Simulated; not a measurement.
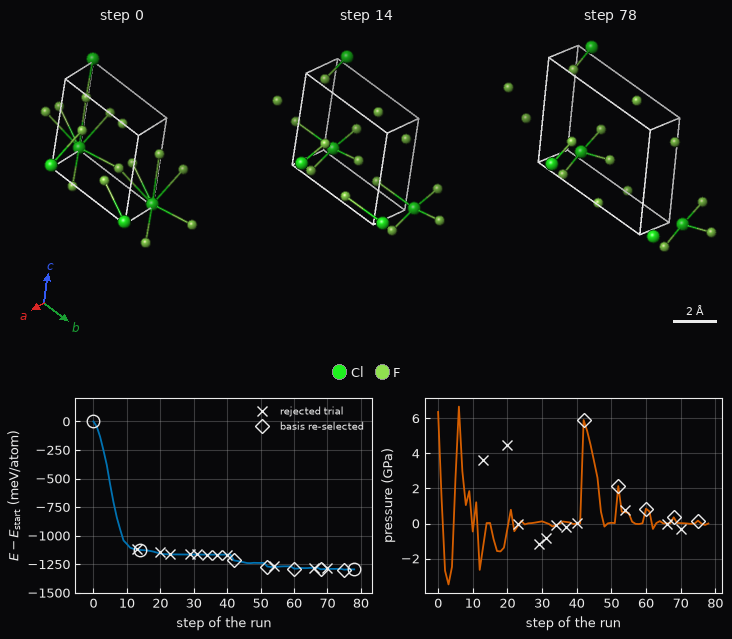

Frames of a relaxation of solid ClF$_{5}$ (built on the ZrNi5-216 type type), marked on the history of the run. Style: ball-and-stick. Shown: the cell of the calculation, reduced to other axes, slightly off an axis. Lengths and directions refer to the drawn axes.

Case: shaken.

These are results of DFT, PBEsol, plane waves, PAW, not measurements. Settings: plane-wave cutoff 420 eV; k-point mesh 6 × 6 × 6; occupations fermi dirac; smearing width 0.05 eV; no spin polarisation; cell and atoms relaxed; force threshold 0.01 eV/Å; at most 120 steps.

Describe the path.

The run was cut off at its time limit before the relaxation converged, so the last structure is only a point on the way. The atom that moves furthest relative to the cell is an F atom (1.69 Å along [2 1 2]). Largest moves by element: F 1.69 Å, Cl 0.77 Å. The volume changes by +95.1 %, with a 4.397 → 5.087 Å (+15.7 %), b 4.403 → 5.932 Å (+34.7 %), c 4.424 → 5.099 Å (+15.3 %), α 119.5° → 120.4°, β 119.2° → 110.3°, γ 90.7° → 92.7°. Some distances before and after: Cl–F 2.457 → 4.592 Å, Cl–F 2.335 → 3.940 Å, Cl–F 2.450 → 3.902 Å, Cl–F 2.630 → 1.732 Å. The space group stays P1 (No. 1). The energy falls by 1295 meV per atom in 62 accepted moves (78 points after the start). Largest force component: 1.3 eV/Å at the start, 0.016 eV/Å at the end. Pressure: 6.36 GPa at the start and 0.00 GPa at the end. The line search rejected the trial steps at points 13, 20, 23, 29, 31, 34, 37, 40 and more of the run, counted from 0. At 5 points the geometry stayed and the basis and grid were re-selected for the new cell (energy shift of 50.9 meV per atom at most each time). The run took 25 min on 2 threads of Intel(R) Xeon(R) Processor @ 2.50GHz (Skylake/Cascade Lake), on a shared host, peak memory 0.61 GiB. Energy changes below include the shifts from bases selected anew. From step 0 to 14: F atoms move most (1.11 Å), volume +23.5 %, energy −1125 meV per atom. From step 14 to 78: an F atom moves most (0.88 Å), volume +57.9 %, energy −170 meV per atom.

```tsv
step	E − E(0), meV/atom	largest force component, eV/Å	pressure, GPa	volume, Å³/atom	note
0	0.00	1.2984	6.36	10.223	
1	-44.76	0.8517	1.44	10.545	
2	-133.84	0.7372	-2.69	10.773	
3	-252.35	1.5308	-3.48	10.784	
4	-381.27	2.8792	-2.47	10.749	
5	-550.84	2.9047	2.53	10.629	
6	-706.24	2.4248	6.67	10.714	
7	-840.28	1.2993	2.98	10.926	
8	-944.89	1.3199	1.05	11.207	
9	-1041.16	0.6848	1.85	11.654	
10	-1072.06	0.7590	-0.46	12.120	
14	-1124.53	0.3109	0.02	12.629	
17	-1133.48	0.9849	-1.57	12.590	
21	-1161.33	0.3369	0.78	12.351	
24	-1163.71	0.0446	0.15	12.378	
28	-1164.30	0.0349	0.05	12.415	
31	-1164.14	0.2516	-0.80	12.494	rejected
35	-1165.17	0.0360	-0.02	12.462	
39	-1165.24	0.0074	-0.03	12.461	
42	-1216.16	0.0203	5.90	12.456	same geometry, new basis
46	-1239.01	0.1066	2.61	13.595	
49	-1237.87	0.0397	0.01	14.610	
53	-1272.98	0.1313	0.67	15.307	
57	-1267.64	0.0124	-0.02	16.518	
60	-1287.21	0.0126	0.85	16.496	same geometry, new basis
64	-1283.32	0.0355	0.14	17.832	
67	-1280.10	0.0031	0.01	18.221	
71	-1290.33	0.0125	0.01	19.228	
74	-1289.95	0.0033	-0.01	19.314	
78	-1294.58	0.0156	0.00	19.942
```

Limits of the set-up: without a dispersion correction the spacing of layers or molecules that only dispersion holds together is unreliable.
